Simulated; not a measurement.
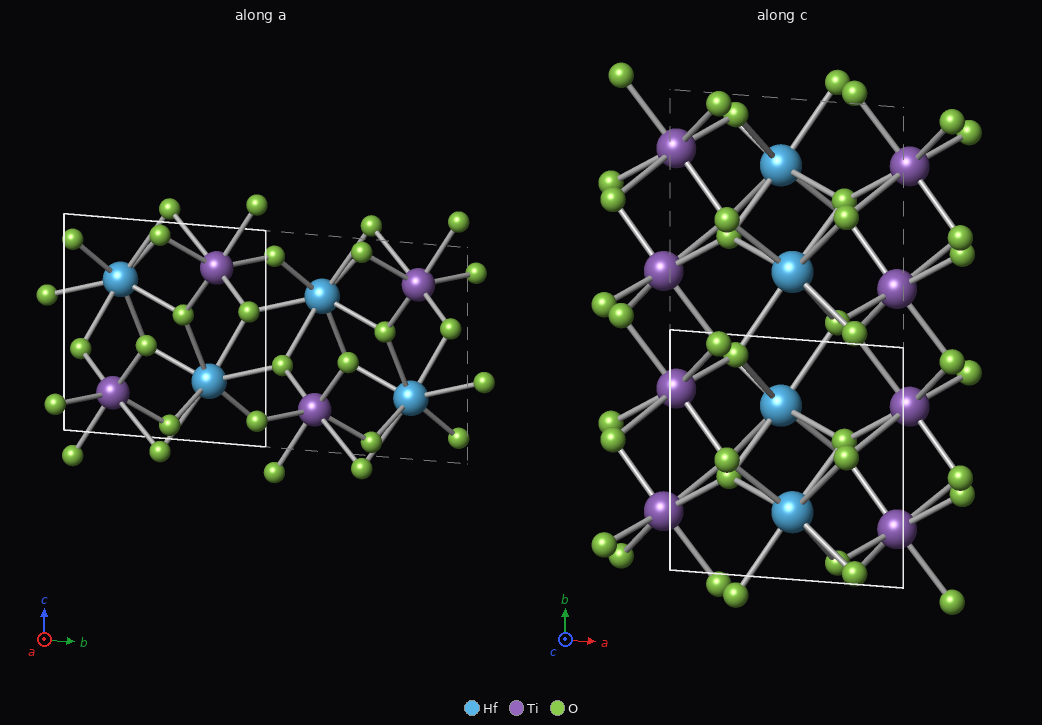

Ball-and-stick drawing of the structure, looking along the a axis and along the c axis. Shown are 1×2×1 repeats of the conventional unit cell, one of them outlined in solid lines. Some neighbours outside the box are added.

HfTiO$_{4}$, space group P-1 (No. 2), a = 4.88 Å, b = 5.02 Å, c = 5.35 Å, α = 94.63°, β = 92.20°, γ = 94.23°.

Level of theory and settings: difference of finished runs, DFT, HSE06, plane waves, PAW, E_cut = 420 eV.

Question: Predict the gap.

Answer: An insulator at this level, with a gap of 4.92 eV.

Its origin is a structure type filled with these elements by a generator (whether the compound takes this form wasn't checked). Earlier steps of the study may have refined or changed the cell and positions. It was run through an electronic-structure code as a DFT input.
